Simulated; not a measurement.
## Single-point calculation, with input and output: Au

- system: Au (slab, 5 atoms in the cell)
- method: DFT PBEsol, scalar-relativistic, plane waves, PAW, no spin polarisation

It belongs to a series of runs on one base structure; here: (1 0 0) slab cut from the bulk. Figures and captions count atoms from 1; the log counts them from 0 in places.

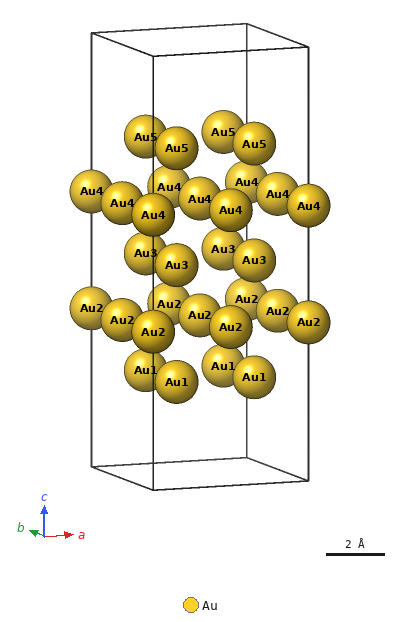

Fig. 1: The structure (spheres-only view of the 2 × 2 repeat of the cell, with the vacuum cut short, seen slightly off an axis; atoms are numbered from 1 in the order of the input).

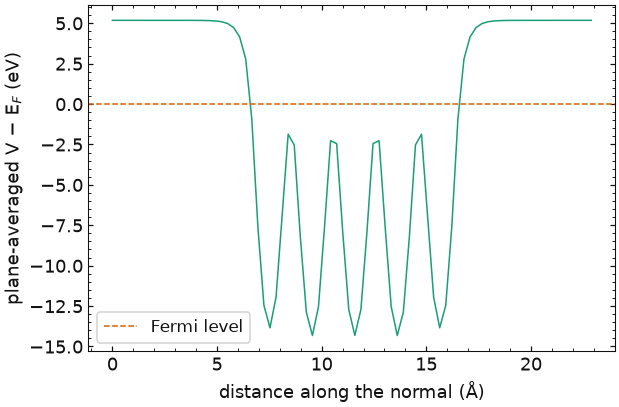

Fig. 2: Plane average of the electrostatic potential energy of an electron across the cell, from the Fermi level. The vacuum level lies 5.18 eV above the Fermi level.

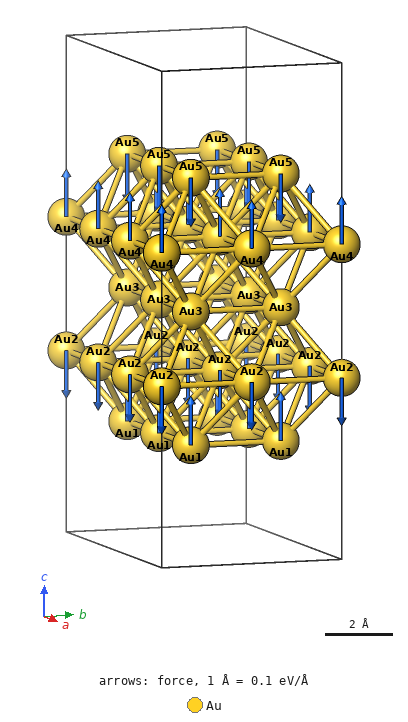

Fig. 3: Forces on the atoms as blue arrows (ball-and-stick view of the 3 × 2 repeat of the cell, with the vacuum cut short, seen slightly off an axis; atoms are numbered from 1 in the order of the input). The largest act on Au1, Au2, Au4, Au5 (0.15 eV/Å). The geometry is not a stationary point of this energy.

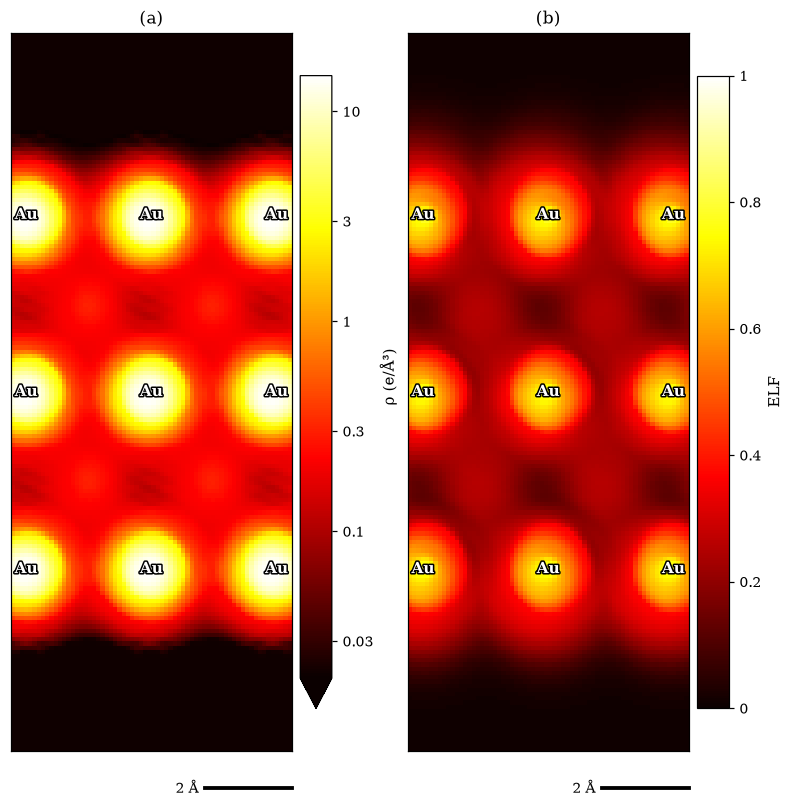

Fig. 4: (a) valence electron density; (b) ELF on the (100) plane of the calculation cell, a cut from vacuum to vacuum. Atoms in the plane: Au. Au–Au (2.89 Å): ρ at the midpoint is about 0.27 e/Å³; the ELF is about 0.25 at the midpoint (no localised pair between them). The density dies away to nearly zero in the vacuum. The strong features right at Au lie inside the PAW spheres (semicore, d or f shells) and say nothing about bonding. The plotted fields are those of the smooth pseudo-waves, so they aren't physical inside the PAW spheres.

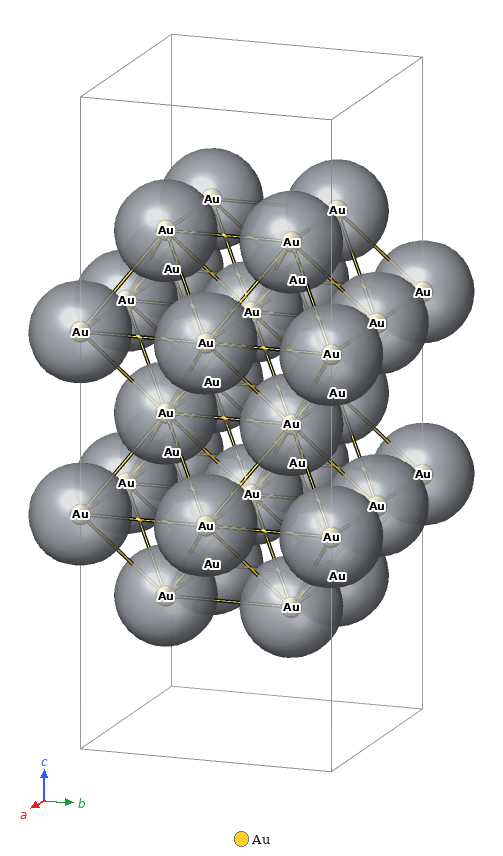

Fig. 5: Isosurface of the valence charge density (pseudo) at 0.5 e/Å³ (grey), seen slightly off an axis. Sticks mark near contacts. At this value the density breaks into separate islands; it holds about 85 % of the electrons treated as valence (semicore included). It is pinched off along the Au–Au (2.89 Å) contacts. On the grid the lowest density along these lines, outside the cores, is 0.28 e/Å³ (Au–Au, 2.89 Å).

These pictures come from the run below.

### The input
```yaml
crystal:
  lattice:
    - [2.8876514431, 0.0, 0.0]
    - [0.0, 2.8876514431, 0.0]
    - [0.0, 0.0, 23.1675116685]
  atoms:
    - { symbol: Au, position: [0.5, 0.5, 0.3237291992] }
    - { symbol: Au, position: [0.0, 0.0, 0.4118645996] }
    - { symbol: Au, position: [0.5, 0.5, 0.5] }
    - { symbol: Au, position: [0.0, 0.0, 0.5881354004] }
    - { symbol: Au, position: [0.5, 0.5, 0.6762708008] }
basis:
  ecutwfc: 420
kpoints:
  mp_grid: { grid: [12, 12, 1] }
hamiltonian:
  xc: pbesol
scf:
  occupations: { method: gaussian, width: 0.1 }
output:
  forces: true
  eigenvalues: true
  write_density: true
  write_potential: true
  elf: true
  volumetric_format: npy
efield:
  axis: 3
  dipole_correction: true
  ramp_width: 0.04
```

Run as:
```bash
dft run input.yaml --threads 2 --pin off --max-ram 5120MiB --backend cpu --events-out ev --progress --plain --runs-dir out
```

### What the program printed
```
Engine: dft, aarch64-unknown-linux-gnu
Pseudopotentials: kind: paw
Pseudopotential: Au, paw, valence charge 19, recommended cutoff 420 eV (normal), Au.paw
Functional definition: PBEsol
  exchange = pbesol_x
  correlation = pbesol_c
Crystal: 5 atoms, lattice volume = 193.183 Å³
Basis set: ecut = 420 eV, 3769 PW (Γ), exchange–correlation on 40×40×320 points (8 copies of the dense FFT grid, shifted against one another)
Bands: 57, of which v1, the nominal top of the filled ones, is band 48 counted from 1 (47 counted from 0)
Symmetry: 8 space group operations
k-points: 28 of 144
Non-local potential: Au, projectors of the file, l = 0: 3, l = 1: 2, l = 2: 2, l = 3: 1
PAW form: soft (Blöchl's): semilocal exchange-correlation on the pseudo side does not see the compensation charge
PAW frozen core: Au, regenerated for the run's functional, and the local potential with it (the file was generated under x = pbe(κ = 0.804, μ = 0.2195149727645171), c = pbe(β = 0.06672455060314922))
PAW one-centre angular grid: Au, 590 points (default); XC on 64 Gauss nodes
Initial density: superposition of atomic densities (neutral atoms: chi_scale 0, normalization atom), corrected by the library's trained network
Initial wavefunctions: pseudopotential atomic-orbital guess
Functional: x = pbesol(κ = 0.804, μ = 0.12345679012345678), c = pbesol(β = 0.046)
SCF iter   1: F=—  HF=-65034.272398 eV  |F-HF|=—  |Δ(HF+E_count)|=         —  Δρ=5.61e-3  dr2=4.20e-1  ethr=1.77e-3  p=0.000 e·Å  D=1.98e-13 V/Å  ΔV_dip=-0.00 eV  dr2_dipole=9.16e-8  V_vac-E_F(+/−)=4.81/4.81 eV  ⟨swp⟩=8.3  Hψ=6735  notcnv=0  defer=27
efield: sawtooth ramp at fractional position 0.9800 (placed from the atoms, in the widest stretch of the axis that holds none; the zero of the levels goes with the place), width 0.0400; the density the first Hamiltonian is built on has a dipole p = 0.000 e·Å; the dipole correction subtracts the counter field D = 1.98e-13 V/Å, which shifts the + side's vacuum level by -0.00 eV against the − side's; the planar-averaged density in the ramp window peaks in size at 1.9e-5 e/Å³
preconditioner: auto → LDOS  [metal: Δε(μ)=0.075 eV  Ē_g=8.917 eV  σ=0.100 eV  W_gap=0.38  n_scr=44 (ndim 8)  ℏωp=19.8 eV  f_vac=0.509  D(μ)=1.80/eV (n_scr^D=8)  β→1.0]
SCF iter   2: F=—  HF=-65034.263963 eV  |F-HF|=—  |Δ(HF+E_count)|=   8.44e-3  Δρ=4.88e-3  dr2=9.55e-2  ethr=4.42e-4  p=-0.000 e·Å  D=-2.80e-6 V/Å  ΔV_dip=0.00 eV  dr2_dipole=1.51e-7  V_vac-E_F(+/−)=5.39/5.39 eV  ⟨swp⟩=2.2  Hψ=2604  notcnv=0  defer=93
SCF iter   3: F=—  HF=-65034.246580 eV  |F-HF|=—  |Δ(HF+E_count)|=   1.74e-2  Δρ=9.99e-4  dr2=3.36e-3  ethr=1.01e-4  p=0.000 e·Å  D=6.31e-6 V/Å  ΔV_dip=-0.00 eV  dr2_dipole=2.60e-8  V_vac-E_F(+/−)=5.14/5.14 eV  ⟨swp⟩=2.0  Hψ=2253  notcnv=0  defer=93
SCF iter   4: F=—  HF=-65034.246450 eV  |F-HF|=—  |Δ(HF+E_count)|=   1.30e-4  Δρ=3.45e-4  dr2=3.61e-4  ethr=3.54e-6  p=-0.000 e·Å  D=-1.45e-7 V/Å  ΔV_dip=0.00 eV  dr2_dipole=1.15e-13  V_vac-E_F(+/−)=5.18/5.18 eV  ⟨swp⟩=2.4  Hψ=2865  notcnv=0  defer=93
SCF iter   5: F=—  HF=-65034.246388 eV  |F-HF|=—  |Δ(HF+E_count)|=   6.16e-5  Δρ=8.05e-5  dr2=2.10e-5  ethr=3.80e-7  p=-0.000 e·Å  D=-2.31e-7 V/Å  ΔV_dip=0.00 eV  dr2_dipole=4.18e-12  V_vac-E_F(+/−)=5.18/5.18 eV  ⟨swp⟩=2.5  Hψ=2434  notcnv=0  defer=93
SCF iter   6: F=—  HF=-65034.246347 eV  |F-HF|=—  |Δ(HF+E_count)|=   4.13e-5  Δρ=2.59e-5  dr2=1.11e-6  ethr=2.21e-8  p=0.000 e·Å  D=2.23e-8 V/Å  ΔV_dip=-0.00 eV  dr2_dipole=9.51e-13  V_vac-E_F(+/−)=5.18/5.18 eV  ⟨swp⟩=2.6  Hψ=2437  notcnv=0  defer=88
SCF iter   7: F=—  HF=-65034.246350 eV  |F-HF|=—  |Δ(HF+E_count)|=   2.91e-6  Δρ=7.28e-6  dr2=1.11e-7  ethr=1.05e-10  p=-0.000 e·Å  D=-9.74e-8 V/Å  ΔV_dip=0.00 eV  dr2_dipole=4.42e-13  V_vac-E_F(+/−)=5.18/5.18 eV  ⟨swp⟩=21.2  Hψ=14850  notcnv=0
SCF iter   8: F=-65034.246350 eV  HF=-65034.246350 eV  |F-HF|=4.25e-8  |Δ(HF+E_count)|=   3.22e-7  Δρ=2.09e-6  dr2=5.77e-9  ethr=1.05e-10  p=0.000 e·Å  D=6.13e-9 V/Å  ΔV_dip=-0.00 eV  dr2_dipole=3.41e-13  V_vac-E_F(+/−)=5.18/5.18 eV  ⟨swp⟩=13.8  Hψ=12024  notcnv=0
SCF 1 converged in 8 iterations: F = -65034.246350 eV  dr2 = 5.77e-9
  greatest PAW one-centre occupation: 1.001 electrons in one spin orbital (limit 2), on the Au atom at site 2 (counted from 0), in its partial waves of l = 0
WARN: The output density's exchange-correlation potential varies sharply where the density is thin. Do not read a vacuum level from v_tot or v_xc, or from such a field of the output density. On a cell that repeats whose density bears no net charge and no dipole along the vacuum's axis use v_es (v_loc + v_h of the components); under efield.dipole_correction with no amplitude use v_es + v_field, which holds any external_charges[].barrier, or the levels of the report's work_function block, which leave it out; under a non-zero efield.amplitude the vacuum is tilted and has no level; on a cell that repeats and bears such a dipole with no correction it is tilted too, and efield.dipole_correction with no amplitude gives each side of its ramp a level where efield: is served; in a cell that repeats whose density bears a net charge (total_charge, or a fill off its count) it is curved and has none; of a slab under crystal.periodic whose density bears no net charge use v_es, which has a level on each side, short of where the two are joined; of another it falls or rises all the way out and has none; of a slab beside external_charges read slab_vacuum_level instead, which it has where they leave it neutral. The grid or the basis barely resolves most such structure, and the values can differ between equally converged runs; as a rule a tighter scf.convergence.dr2_threshold does not remove it. Where the density itself ripples (under the LDA too) a higher basis.ecutwfc lessens it. The files hold the spikes' plane waves up to the density's cutoff. Files: v_tot_of_output_density and the like, and their columns of v_z.tsv (output.write_potential); v_xc_of_output_density and the like, and their columns of v_comp_z.tsv (output.write_potential_components). Measured: with its Gaussian average of σ = 0.25 Å subtracted twice, the exchange-correlation potential is over 0.1 eV at 9 of the grid points where the equally averaged density (valence and model cores) is under 1e-3 e/Å³, and 0.355 eV at the most among them, at an averaged density of 1.2e-8 e/Å³. The input density's (outcome.potential() and, of a run that writes arrays, v_tot and v_xc) is over 0.1 eV, so measured, at 63 points of its own thin density, 0.447 eV at the most. See output.write_potential in the manual, Limitations
SCF converged after 8 iterations
Free energy (F): -65034.246350 eV
Harris-Foulkes:  -65034.246350 eV  (|F-HF|=4.25e-8)
Internal energy: -65034.239851 eV  (E = F + TS)
E sigma→0 (E₀):  -65034.243100 eV
Entropy (-TS):   -0.006500 eV (-1.300 meV/atom)
Fermi energy:    6.084120 eV
Dipole field:    D = -0.000001 V/Å  (p = -0.000001 e·Å, saw-weighted, corrected)
Work function:   Φ+ = 5.1764 eV   Φ− = 5.1764 eV
Levels:          The Fermi level and band energies are counted from a zero that moves with the ramp; work functions are not
--- Per-component energies (eV) ---
  E_band       = -2391.204910
  E_kinetic    = 3021.229668
  E_local      = -129342.457968  (includes V_loc(G=0)·N_el)
  E_nonlocal   = 389.175107
  E_hartree    = 63364.786022
  E_xc         = -1129.846393
  E_vxc        = -1368.836688  (∫ρ·V_xc dr)
  E_paw        = -47829.561638  (= ΣΔE_a)
  E_vpaw       = -1819.883916  (= ΣTr[D̂ρ^β])
  E_aug_tail   = 0.007145  (compensation charges beyond the density's cutoff)
  E_efield     = 0.000000  (sawtooth field / dipole correction)
  E_vefield    = 0.000000  (∫n·V_field dr)
  E_ewald      = 46490.880810
  E_core_change = 1.547395  (= ΣΔE_core)
  E_smearing   = -0.006500  (= −TS)
  E_closure    = -0.000000  (closes the sum)
  Σ components = -65034.246350   (vs F -65034.246350, Δ=0.00e0)
--- Forces (eV/Å), atoms counted from 1 ---
  atom   1  Au     0.00000000     0.00000000     0.15224205
  atom   2  Au     0.00000000     0.00000000    -0.14877712
  atom   3  Au     0.00000000     0.00000000     0.00000004
  atom   4  Au    -0.00000000     0.00000000     0.14877696
  atom   5  Au    -0.00000000     0.00000000    -0.15224208
  max |Σ_I F_I| component: 1.61e-7 eV/Å
--- Band table (eV; the first three rows and the last of 28) ---
  k-point 0: bands = ["-99.3969", "-99.3713", "-99.3701", "-98.8404", "-98.8404", "-50.8687", "-50.7834", "-50.7684", "-50.7684", "-50.7255", "-50.7255", "-50.7193", "-50.7044", "-50.7044", "-50.2093", "-50.2093", "-50.2093", "-50.2093", "-50.2009", "-50.2008", "-3.4139", "-2.2613", "-1.0219", "-0.5464", "-0.4941", "-0.3245", "-0.0062", "0.6226", "1.1827", "1.4076", "1.6402", "1.6402", "2.2635", "2.2635", "2.4100", "2.6162", "2.9381", "3.0692", "3.1033", "3.1033", "3.3970", "3.6196", "3.7953", "3.9351", "3.9351", "4.2023", "4.2577", "4.3971", "4.3971", "6.0171", "7.3736", "10.9931", "11.4594", "12.2261", "13.9509", "14.2568", "16.7092"]
  k-point 1: bands = ["-99.3966", "-99.3710", "-99.3699", "-98.8401", "-98.8401", "-50.8666", "-50.7936", "-50.7668", "-50.7654", "-50.7391", "-50.7248", "-50.7143", "-50.7122", "-50.7047", "-50.2169", "-50.2169", "-50.2087", "-50.2087", "-50.2003", "-50.2002", "-3.2579", "-2.1244", "-0.9086", "-0.4450", "-0.3970", "-0.2157", "0.0785", "0.6810", "1.2085", "1.4783", "1.6267", "1.6718", "1.9872", "2.2290", "2.4767", "2.6665", "2.8931", "2.9249", "2.9320", "3.0449", "3.5026", "3.5553", "3.7229", "3.7738", "4.0892", "4.0924", "4.1799", "4.4243", "4.4283", "6.3536", "7.8279", "11.1039", "11.5917", "12.2970", "14.0569", "14.1166", "15.9511"]
  k-point 2: bands = ["-99.3957", "-99.3703", "-99.3694", "-98.8394", "-98.8394", "-50.8616", "-50.8157", "-50.7657", "-50.7623", "-50.7618", "-50.7307", "-50.7230", "-50.7145", "-50.7057", "-50.2375", "-50.2375", "-50.2073", "-50.2073", "-50.1987", "-50.1987", "-2.8128", "-1.7655", "-0.6846", "-0.2338", "-0.0670", "-0.0537", "0.4446", "0.9502", "1.2568", "1.6561", "1.6644", "1.7320", "1.7522", "2.0703", "2.1210", "2.6333", "2.6858", "2.8222", "2.9365", "3.0049", "3.2783", "3.3800", "3.5311", "3.7091", "3.9427", "3.9675", "4.2472", "4.3923", "4.9711", "7.0891", "8.8571", "11.3950", "11.9841", "12.3316", "13.4309", "14.2005", "15.1354"]
  k-point 27: bands = ["-99.3878", "-99.3634", "-99.3634", "-98.8325", "-98.8325", "-50.8871", "-50.8871", "-50.8315", "-50.8315", "-50.7967", "-50.7967", "-50.7853", "-50.7584", "-50.7579", "-50.3129", "-50.3129", "-50.3129", "-50.3129", "-50.1861", "-50.1861", "-0.7294", "-0.6649", "-0.3947", "-0.3947", "-0.1687", "0.3693", "0.3693", "0.3840", "0.6757", "1.4789", "1.4789", "2.8117", "2.8117", "3.1176", "3.3611", "3.7673", "3.9533", "4.0337", "4.0337", "4.0968", "4.4721", "4.4876", "4.4886", "4.9910", "4.9910", "7.9614", "7.9614", "9.8934", "9.8934", "11.0801", "11.0930", "11.6335", "11.7535", "11.9860", "12.0490", "12.0490", "14.0439"]
```

### Results in brief

- outcome: converged
- electrons treated: 95
- free energy: −65034.2464 eV
- work function, top face: 5.18 eV
- work function, bottom face: 5.18 eV
- Fermi energy: 6.084 eV
- gap on the k-point mesh: none (metallic)
- work function (upper face): 5.18 eV
- largest force (length of the vector): 0.152 eV/Å
- hardware: 2 threads of Arm Neoverse V1, 24 GiB of memory available, shared host
- wall time: 24 s (CPU time 47 s)
- peak memory: 0.52 GiB

Warnings of the run: the exchange-correlation potential is rough where the density is thin. Spin–orbit coupling is left out, which matters for Au.
